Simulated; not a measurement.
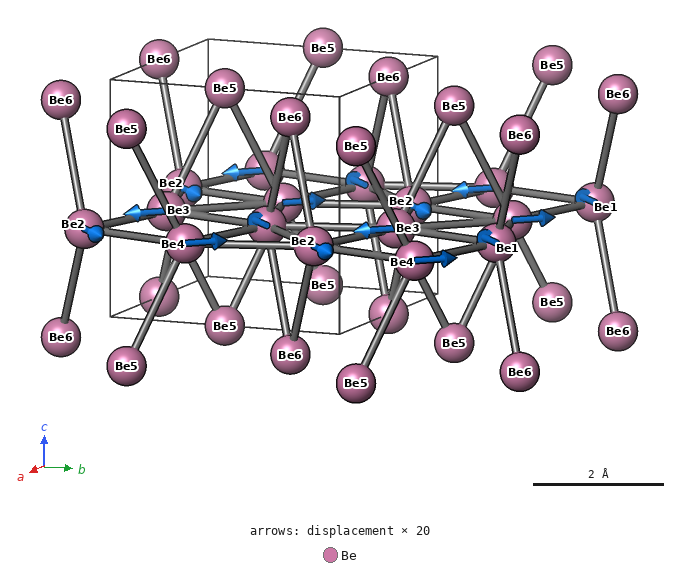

A relaxation of solid Be (a generated structure, set up in P4/mbm) (coarse preliminary run). The starting structure is drawn; blue arrows show the displacements (the part carried along by the change of the cell is left out), magnified 20 times.

A ball-and-stick model of the cell of the calculation, repeated 2 × 2 × 1 with one cell outlined, seen slightly off an axis.

Computed with DFT PBE, scalar-relativistic, plane waves, PAW. Settings: plane-wave cutoff 420 eV; k-point mesh 4 × 4 × 6; occupations gaussian; smearing width 0.1 eV; no spin polarisation; cell and atoms relaxed; force threshold 0.04 eV/Å; at most 70 steps.

### What did the optimiser do to the structure, and how much energy did it gain?

The largest moves relative to the cell, 0.037 Å, are those of Be1, Be2, Be3 and Be4. Be1 goes along [−1 −1 0]. The volume changes by +5.9 %, with a = b 3.863 → 3.978 Å (+3.0 %), c 3.733 → 3.728 Å (−0.1 %). Among the contacts that change: Be1–Be2 1.946 → 2.077 Å, Be1–Be3 2.010 → 2.056 Å, Be1–Be6 2.105 → 2.134 Å. Among the angles between lasting bonds that change: Be1–Be6–Be1 124.9° → 121.8°, Be1–Be6–Be2 55.1° → 58.2°. The space group stays P4/mbm (No. 127). After 3 accepted moves (4 points after the start) the energy has fallen by 22.3 meV per atom. The largest force component goes from 0.37 to 0.0083 eV/Å. Pressure: 6.66 GPa at the start and 0.00 GPa at the end. At 1 point the geometry stayed and the basis and grid were re-selected for the new cell (energy shift of 0.1 meV per atom at most each time).

Limits of the set-up: the k-point mesh may be coarse for a cell with partly filled bands.

Timing: the PBE cell relaxation behind this (6 atoms in its input) needed 9.6 s (wall time) on one thread of Intel Xeon at 2.5 GHz (Skylake/Cascade Lake), with a peak memory of 0.34 GiB. The command was `dft run input.yaml --threads 1 --pin off --max-ram 2560MiB --backend cpu --events-out ev --progress --plain --runs-dir out`. The host was shared, and the program was a development build.
